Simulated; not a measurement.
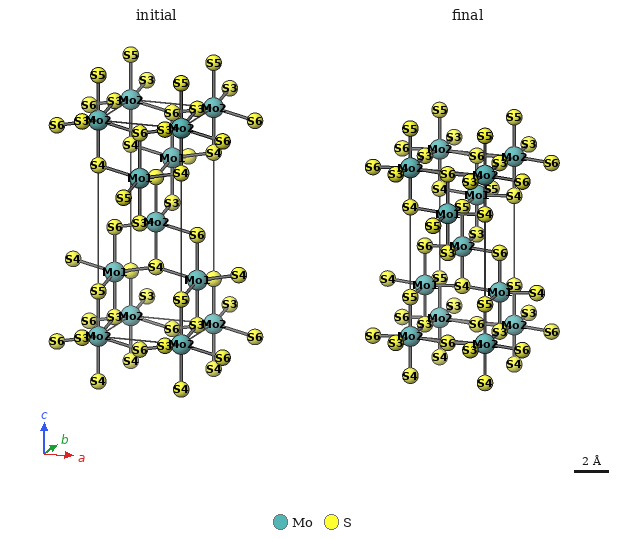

The structure of a crystal of MoS$_{2}$ (built on the anatase type) before (left) and after (right) a relaxation, at one scale.

A ball-and-stick model of the conventional cell (2 times the calculation's cell), seen slightly off an axis. Lengths and directions refer to the drawn axes.

Computed with DFT, PBE, plane waves, PAW.

The input:
```yaml
crystal:
  lattice:
    - [-2.64892838, 2.64892838, 6.6488102338]
    - [2.64892838, -2.64892838, 6.6488102338]
    - [2.64892838, 2.64892838, -6.6488102338]
  atoms:
    - { symbol: Mo, position: [0.75, 0.25, 0.5] }
    - { symbol: Mo, position: [0.0, 0.0, 0.0] }
    - { symbol: S, position: [0.542, 0.042, 0.5] }
    - { symbol: S, position: [0.792, 0.792, 0.0] }
    - { symbol: S, position: [0.208, 0.208, 0.0] }
    - { symbol: S, position: [0.958, 0.458, 0.5] }
kpoints:
  mp_grid: { grid: [6, 6, 6] }
hamiltonian:
  xc: pbe
scf:
  occupations: { method: fermi_dirac, width: 0.02 }
relax:
  f_tol: 0.005
  cell: {}
```

Launched with:
```bash
dft run input.yaml --threads 2 --pin off --max-ram 29491MiB --backend cpu --events-out ev --progress --plain --runs-dir out
```

Describe what moved and what it gained.

The largest moves relative to the cell, 0.26 Å, are those of S3, S4, S5 and S6. S3 goes along −c. Mo stays in place. The volume changes by −36.7 %, with a = b 5.298 → 4.775 Å (−9.9 %), c 13.298 → 10.367 Å (−22.0 %). Among the contacts that change: Mo1–S3 2.766 → 2.418 Å, Mo1–S4 2.707 → 2.394 Å. Bond angles that change, for instance: Mo2–S6–Mo2 156.2° → 171.7°, S3–Mo2–S3 156.2° → 171.7°, S3–Mo2–S4 101.9° → 94.2°. The space group stays I4_1/amd (No. 141). The energy falls by 794 meV per atom in 12 accepted moves (14 points after the start). The largest force component goes from 1.3 to 0.0016 eV/Å. The pressure goes from −17.67 to −0.01 GPa. The line search rejected the trial step at point 11 of the run, counted from 0. The SCF was repeated once at an unchanged geometry on a basis and grid sized afresh for the cell, which shifted the energy by 0.5 meV per atom at most.

Time and hardware: the PBE relaxation behind this (6 atoms in its input) needed 46 s of wall time on 2 threads of AMD EPYC 7R13 (Zen 3), with a peak memory of 0.66 GiB. The host was shared with other jobs. The program was a development build.
